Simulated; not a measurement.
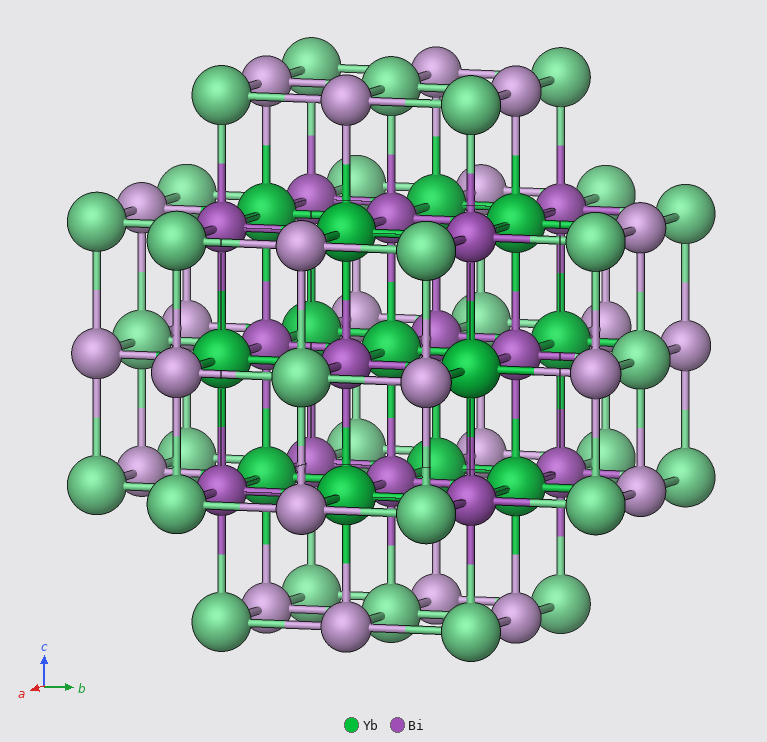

We look at a ball-and-stick model of the crystal slightly off an axis. The parallelepiped is the conventional unit cell. The bonded neighbours beyond the faces are included, in fainter colours.

YbBi, rock salt (NaCl type), space group Fm-3m (No. 225), a = 6.228 Å, b = 6.228 Å, c = 6.228 Å, α = 90.00°, β = 90.00°, γ = 90.00°. Origin of the cell: a structure type filled with these elements by a generator (whether the compound takes this form wasn't checked). The cell was then set to another volume. A calculation with the program used it as input.

This one geometry was computed with an electronic-structure code (DFT, plane waves, PAW) at three levels of theory: LDA+U (U_eff = 4.00 eV on Yb f), LDA with spin-orbit coupling and LDA.

Q: How does the band gap change with the level of theory?

A: All levels give a metal.

Q: Collect the results in a table.

A:
| level | cutoff (eV) | k-mesh of the run's cell | gap (eV) | pressure (GPa) |
| --- | --- | --- | --- | --- |
| LDA+U (U_eff = 4.00 eV on Yb f) | 420 | 8×8×8 | metal | -0.1 |
| LDA with spin-orbit coupling | 420 | 8×8×8 | metal | -1.5 |
| LDA | 420 | 8×8×8 | metal | -1.3 |

Gaps are taken on the k-mesh, the band path or extra points of each run.

Wall times with 2 atoms in the input: LDA single point, 2.4 s; LDA+U single point, 7.9 s; LDA single point with spin-orbit coupling, 29 min. They ran on 4 threads of Intel Xeon at 2.5 GHz (Skylake/Cascade Lake). The times give a sense of scale, and aren't a controlled comparison. The hosts were shared, and the program was a development build.
